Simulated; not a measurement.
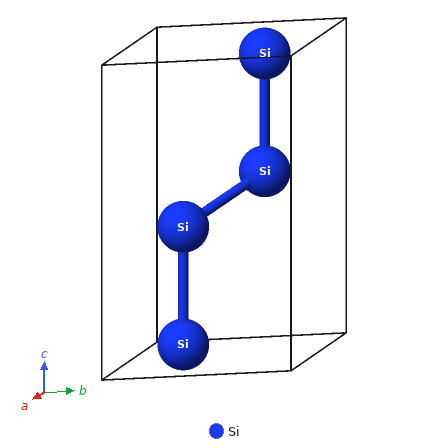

System: Si, space group P6_3/mmc (No. 194). The picture shows the conventional cell.

The given structure:
```
CELL_PARAMETERS angstrom
3.82492 0.00000 0.00000
-1.91246 3.31248 0.00000
0.00000 0.00000 6.32350
ATOMIC_POSITIONS crystal
Si 0.33333 0.66667 0.00049
Si 0.66667 0.33333 0.50049
Si 0.33333 0.66667 0.37451
Si 0.66667 0.33333 0.87451
```

Computed with an electronic-structure code: perturbation theory at the zone centre of a relaxed insulator, optical modes (intensities summed over a level), dielectric tensors and Born charges, a negative frequency is imaginary, spin-unpolarised plane waves. Level: PBEsol.

periodic directions 3; potentials PAW; wave cutoff 420 eV; k mesh 6×6×4.

Describe the result: the zone-centre optical phonon frequencies (the three acoustic modes are left out).

No frequency is imaginary, so the structure is stable to these displacements (zone-boundary modes weren't tested here). The highest mode lies at 504.7 cm⁻¹. The optical modes lie at 90.6 (×2), 369.1, 410.4, 490.2 (×2), 503.3, 504.7 (×2) cm⁻¹.

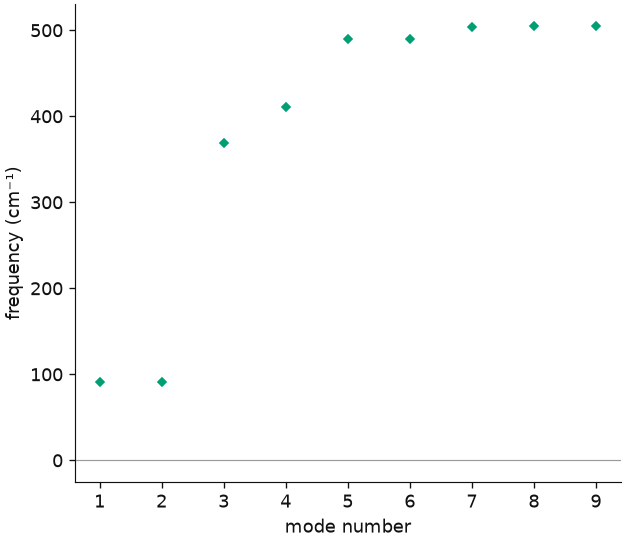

Keep in mind: response not fully shown to be converged on the k mesh.

The PBEsol phonon run behind this took 12 s of wall time on 4 threads of AMD EPYC 9R45 (Zen 5), with a peak memory of 1.1 GiB. Launch command: `dft run input.yaml --threads 4 --pin off --max-ram 7372MiB --backend cpu --events-out ev --progress --plain --runs-dir out`. The host was shared, and the program was a development build.
